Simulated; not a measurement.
## Band-structure calculation, with input and output: ScAl₃

The run: band-structure calculation of ScAl₃ (Immm, 4 atoms in the cell). Method and program: DFT PBE, scalar-relativistic, plane waves, PAW, no spin polarisation.

The structure was made by a generator, so it may or may not be a known phase. Figures and captions count atoms from 1; the log counts them from 0 in places.

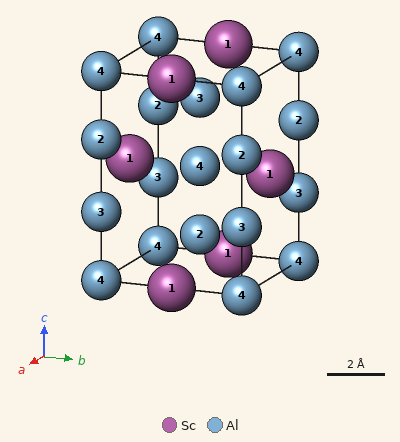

Fig. 1: The structure as given in the input (spheres-only view of the cell 2 times as large as that of the calculation, set on its symmetry axes, seen slightly off an axis; atoms are numbered from 1 in the order of the input).

### Input file
```yaml
crystal:
  lattice:
    - [-2.5837875211, 2.7006972927, 3.8320463979]
    - [2.5837875211, -2.7006972927, 3.8320463979]
    - [2.5837875211, 2.7006972927, -3.8320463979]
  atoms:
    - { symbol: Sc, position: [0.5, 0.0, 0.5] }
    - { symbol: Al, position: [0.6728392711, 0.6728392711, 0.0] }
    - { symbol: Al, position: [0.3271607289, 0.3271607289, 0.0] }
    - { symbol: Al, position: [0.0, 0.0, 0.0] }
basis:
  ecutwfc: 420
kpoints:
  mp_grid: { grid: [12, 12, 12] }
  band_path:
    path:
      - [[0.0, 0.0, 0.0], [0.5, 0.5, -0.5], [0.36365593, 0.63634407, -0.36365593]]
      - [[-0.36365593, 0.36365593, 0.36365593], [0.0, 0.0, 0.0], [0.3741739, -0.3741739, 0.3741739]]
      - [[0.6258261, 0.3741739, -0.3741739], [0.5, 0.5, -0.5]]
      - [[0.0, 0.0, 0.0], [0.0, 0.5, 0.0], [0.25, 0.25, 0.25], [0.5, 0.0, 0.0], [0.0, 0.0, 0.0], [0.0, 0.0, 0.5], [0.25, 0.25, 0.25]]
    npoints: 14
hamiltonian:
  xc: pbe
scf:
  occupations: { method: gaussian, width: 0.1 }
  n_extra_bands: 10
output:
  forces: true
  stress: true
  eigenvalues: true
  populations: true
  dos: { projected: true, de: 0.02, nscf_kmesh: { grid: [15, 15, 15] } }
  bader: true
  write_density: true
  write_potential: true
  elf: true
  volumetric_format: npy
```

Launch command:
```bash
dft run input.yaml --threads 1 --pin off --max-ram 2560MiB --backend cpu --events-out ev --progress --plain --runs-dir out
```

### What the program printed
```
scf.n_extra_bands = 10 over 10 filled bands (N_el = 20.0): the run solves 20 bands
Engine: dft, x86_64-unknown-linux-gnu
Pseudopotentials: kind: paw
Pseudopotential: Sc, paw, valence charge 11, recommended cutoff 420 eV (normal), Sc.paw
Pseudopotential: Al, paw, valence charge 3, recommended cutoff 420 eV (normal), Al.paw
Functional definition: PBE
  parameter kappa = 0.804
  parameter beta = 0.06672455060314922
  exchange = pbe_x(kappa = kappa, mu = beta*pi^2/3)
  correlation = pbe_c(beta = beta)
Crystal: 4 atoms, lattice volume = 106.961 Å³
Basis set: ecut = 420 eV, 2053 PW (Γ), exchange–correlation on 72×72×72 points (8 copies of the dense FFT grid, shifted against one another)
Bands: 20, of which v1, the nominal top of the filled ones, is band 10 counted from 1 (9 counted from 0)
Symmetry: 8 space group operations
Space group: Immm (ITA 71), of the structure as read, at distance tolerance 4.7e-5 Å
k-points: 280 of 1728
Non-local potential: Sc, projectors of the file, l = 0: 3, l = 1: 2, l = 2: 3, l = 3: 1
Non-local potential: Al, projectors of the file, l = 0: 2, l = 1: 2, l = 2: 1
PAW form: soft (Blöchl's): semilocal exchange-correlation on the pseudo side does not see the compensation charge
PAW one-centre angular grid: Sc, 590 points (default); XC on 64 Gauss nodes
PAW one-centre angular grid: Al, 110 points (default); XC on 64 Gauss nodes
Initial density: superposition of atomic densities (neutral atoms: chi_scale 0, normalization atom), corrected by the library's trained network
Initial wavefunctions: pseudopotential atomic-orbital guess
Functional: x = pbe(κ = 0.804, μ = 0.2195149727645171), c = pbe(β = 0.06672455060314922)
SCF iter   1: F=—  HF=-3745.902219 eV  |F-HF|=—  |Δ(HF+E_count)|=         —  Δρ=3.47e-3  dr2=1.04e-2  ethr=1.77e-3  ⟨swp⟩=5.8  Hψ=31359  notcnv=0  defer=80
preconditioner: auto → Kerker (q_TF=auto, 2.063 Å⁻¹)  [metal: Δε(μ)=0.000 eV  Ē_g=5.796 eV  σ=0.100 eV  W_gap=0.00  n_scr=14 (ndim 8)  ℏωp=12.4 eV  f_vac=0.000  D(μ)=4.39/eV (n_scr^D=30)]
SCF iter   2: F=—  HF=-3745.902293 eV  |F-HF|=—  |Δ(HF+E_count)|=   7.38e-5  Δρ=1.88e-3  dr2=3.14e-3  ethr=5.21e-5  ⟨swp⟩=1.0  Hψ=7840  notcnv=0  defer=107
SCF iter   3: F=—  HF=-3745.902753 eV  |F-HF|=—  |Δ(HF+E_count)|=   4.60e-4  Δρ=2.48e-4  dr2=9.42e-5  ethr=1.57e-5  ⟨swp⟩=2.1  Hψ=7038  notcnv=0  defer=107
SCF iter   4: F=—  HF=-3745.902797 eV  |F-HF|=—  |Δ(HF+E_count)|=   4.40e-5  Δρ=7.11e-5  dr2=1.05e-5  ethr=4.71e-7  ⟨swp⟩=2.3  Hψ=5969  notcnv=0  defer=107
SCF iter   5: F=—  HF=-3745.902802 eV  |F-HF|=—  |Δ(HF+E_count)|=   5.24e-6  Δρ=1.76e-5  dr2=4.80e-7  ethr=5.27e-8  ⟨swp⟩=2.4  Hψ=6447  notcnv=0  defer=107
SCF iter   6: F=-3745.902803 eV  HF=-3745.902803 eV  |F-HF|=2.02e-8  |Δ(HF+E_count)|=   3.60e-7  Δρ=3.96e-6  dr2=2.31e-8  ethr=5.00e-10  ⟨swp⟩=12.3  Hψ=35701  notcnv=0
SCF 1 converged in 6 iterations: F = -3745.902803 eV  dr2 = 2.31e-8
  greatest PAW one-centre occupation: 0.998 electrons in one spin orbital (limit 2), on the Sc atom at site 0 (counted from 0), in its partial waves of l = 0
```

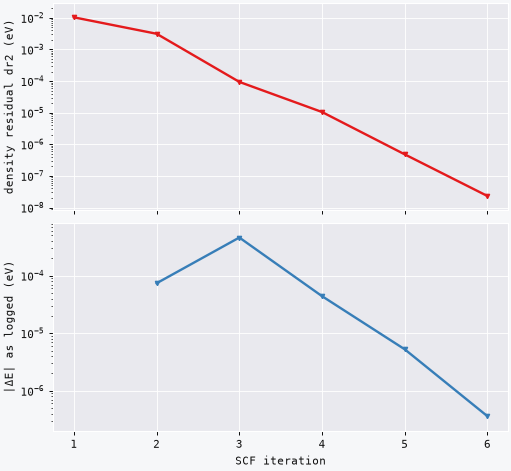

Fig. 2: Convergence of the self-consistent field: density residual dr2 and size of the energy change against the SCF iteration. The residual falls at every step.

```
NSCF: frozen V_eff on 158 k-points
NSCF: frozen V_eff on 512 k-points
SCF converged after 6 iterations
Free energy (F): -3745.902803 eV
Harris-Foulkes:  -3745.902803 eV  (|F-HF|=2.02e-8)
Internal energy: -3745.880474 eV  (E = F + TS)
E sigma→0 (E₀):  -3745.891638 eV
Entropy (-TS):   -0.022328 eV (-5.582 meV/atom)
Fermi energy:    4.584572 eV
--- Per-component energies (eV) ---
  E_band       = -212.177245
  E_kinetic    = 321.120504
  E_local      = -1263.001545  (includes V_loc(G=0)·N_el)
  E_nonlocal   = 117.164807
  E_hartree    = 474.626825
  E_xc         = -218.240204
  E_vxc        = -208.865507  (∫ρ·V_xc dr)
  E_paw        = -2358.080866  (= ΣΔE_a)
  E_vpaw       = -127.851986  (= ΣTr[D̂ρ^β])
  E_aug_tail   = 0.000004  (compensation charges beyond the density's cutoff)
  E_ewald      = -819.470000
  E_smearing   = -0.022328  (= −TS)
  E_closure    = -0.000000  (closes the sum)
  Σ components = -3745.902803   (vs F -3745.902803, Δ=0.00e0)
--- Forces (eV/Å), atoms counted from 1 ---
  atom   1  Sc     0.00000000     0.00000000    -0.00000000
  atom   2  Al     0.00000000     0.00000000    -0.00739181
  atom   3  Al     0.00000000     0.00000000     0.00739181
  atom   4  Al     0.00000000     0.00000000     0.00000000
  max |Σ_I F_I| component: 8.67e-19 eV/Å
--- Stress (GPa, compression-positive) ---
       -0.005646       0.000000       0.000000
        0.000000       0.002022       0.000000
        0.000000       0.000000      -0.028585
  P = ⅓ Tr σ = -0.0107 GPa (-0.107 kbar)
--- Band table (eV; the first three rows and the last of 280) ---
  k-point 0: bands = ["-44.9773", "-23.7691", "-23.5833", "-23.5549", "-3.1412", "1.2238", "2.0448", "3.8083", "3.9769", "4.9419", "5.0092", "5.3483", "5.4697", "6.5054", "6.8313", "7.0694", "7.6940", "8.5344", "8.5347", "8.8215"]
  k-point 1: bands = ["-44.9773", "-23.7691", "-23.5835", "-23.5551", "-3.0750", "1.1897", "1.8311", "3.8539", "4.2244", "4.7695", "5.0653", "5.1879", "5.2641", "6.4547", "6.7741", "6.9877", "7.9755", "8.1377", "8.6633", "9.0513"]
  k-point 2: bands = ["-44.9772", "-23.7692", "-23.5840", "-23.5555", "-2.8803", "1.1023", "1.4226", "3.8448", "4.2835", "4.4191", "4.8647", "5.0580", "5.2857", "6.2751", "6.8590", "7.1594", "8.0456", "8.3613", "8.7455", "9.3168"]
  k-point 279: bands = ["-44.9772", "-23.7705", "-23.5839", "-23.5555", "-0.7988", "-0.7085", "-0.5434", "2.7297", "3.0020", "5.2776", "5.5453", "5.9193", "5.9206", "6.5386", "7.8724", "8.1823", "9.0732", "9.0832", "9.7435", "9.7838"]
--- Löwdin populations: 4 sites ---
  site symbol       q [e]
     0     Sc     10.2906
     1     Al      3.1755
     2     Al      3.1755
     3     Al      3.2412
  spilling = 0.005861 (of n_electrons = 20.000000)
--- Bader charges: 4 sites ---
  site symbol  charge [e]  shift [e]
     0     Sc      1.0651     0.0007
     1     Al     -0.2526     0.0067
     2     Al     -0.2526     0.0067
     3     Al     -0.5599     0.0127
  estimated error of the sums over rays = 9.3e-4 e
```

### File bader_charges.tsv
```
# site	symbol	x_ang	y_ang	z_ang	partial_charge_e	electrons	volume_ang3	relative_density_drop	shared_charge_e	partial_wave_shift_e
# quadrature_error_electrons = 9.3e-4
0	Sc	0.0000	2.7007	0.0000	1.06507	19.93493	16.23	-	1.06507	0.00073
1	Al	0.0000	0.0000	5.1567	-0.25259	13.25259	29.99	-	-0.25259	0.00672
2	Al	0.0000	0.0000	2.5074	-0.25260	13.25260	29.99	-	-0.25260	0.00672
3	Al	0.0000	0.0000	0.0000	-0.55987	13.55987	30.74	-	-0.55987	0.01271
```

### File populations.tsv
```
# site	symbol	l	j	q
# orbitals = lowdin
# n_electrons = 20.000000
# spilling = 0.005861
0	Sc	0_3S	-	1.934114
0	Sc	0_4S	-	0.476122
0	Sc	1_3P	-	5.976382
0	Sc	2_3D	-	1.903988
1	Al	0_3S	-	1.088610
1	Al	1_3P	-	2.086858
2	Al	0_3S	-	1.088610
2	Al	1_3P	-	2.086858
3	Al	0_3S	-	1.082688
3	Al	1_3P	-	2.158555
```

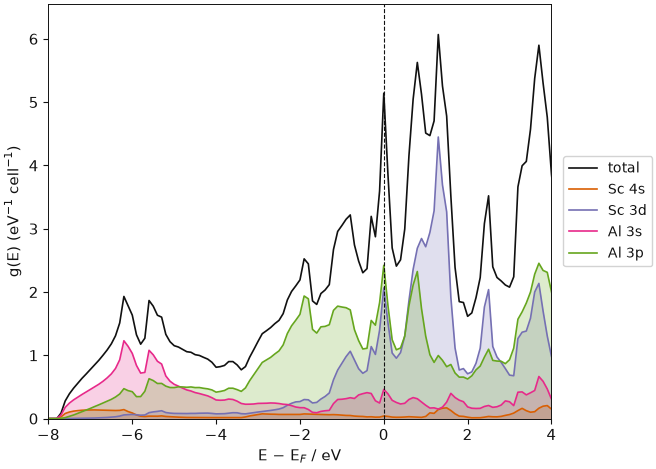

Fig. 3: Density of states (projected on Löwdin-orthogonalised atomic shells), with energies from the Fermi level. There are states at the Fermi level: a metal at this level of theory.

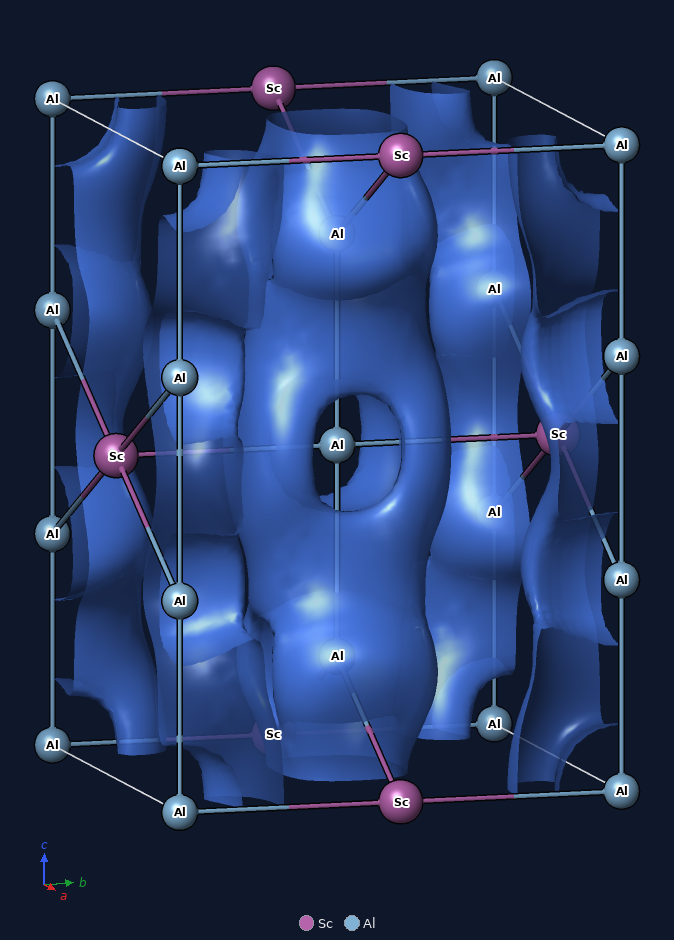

Fig. 4: Isosurface of the ELF at 0.65 (blue), seen slightly off an axis. Core shells and regions of very low density are left out. Sticks mark near contacts. The outline is the cell set on symmetry axes. The ELF exceeds this value in channels that run through the cell in one direction, counted in one cell of 8 atoms.  Values along the shortest contacts: Al–Al (2.51 Å): the ELF peaks at about 0.85 between the atoms (localised, shared-pair bonding). Sc–Al (2.70 Å): the ELF is about 0.55 at the midpoint (no localised pair between them). In a PAW calculation such maps are meaningful between the atoms, not at the nuclei.

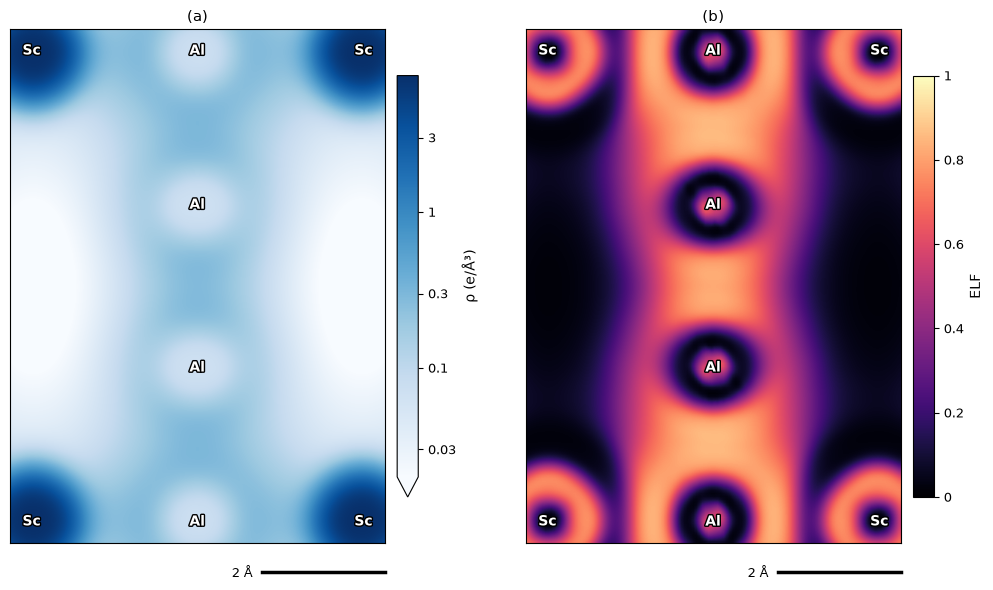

Fig. 5: (a) valence electron density; (b) ELF on the (100) plane of the conventional cell. Al–Al (2.51 Å): ρ at the midpoint is about 0.3 e/Å³; the ELF peaks at about 0.85 between the atoms, which marks a covalent bond. Sc–Al (2.70 Å): ρ is about 0.26 e/Å³ halfway; the ELF is about 0.55 at the midpoint; no shared electron pair. Al–Al (2.65 Å): ρ at the midpoint is about 0.27 e/Å³; the ELF peaks at about 0.85 between the atoms, which marks localised, shared-pair bonding. Away from the nuclei the density in this plane falls to 0.01 e/Å³ at its lowest. The strong features right at Sc lie inside the PAW spheres (semicore, d or f shells) and say nothing about bonding.

### Summary

```json
{"quantity": "outcome", "value": "converged"}
{"quantity": "space group (tolerance 0.01 Å)", "value": "Immm (71)"}
{"quantity": "electrons treated", "value": "20"}
{"quantity": "free energy", "value": "−3745.9028 eV"}
{"quantity": "Fermi energy", "value": "4.585 eV"}
{"quantity": "gap on the k-point mesh", "value": "none (metallic)"}
{"quantity": "pressure", "value": "−0.01 GPa"}
{"quantity": "largest force (length of the vector)", "value": "0.007 eV/Å"}
{"quantity": "hardware", "value": "1 thread of Intel Xeon @ 2.50GHz (Skylake/Cascade Lake), 189 GiB of memory available, shared host"}
{"quantity": "wall time", "value": "5.4 min"}
{"quantity": "peak memory", "value": "0.95 GiB"}
```
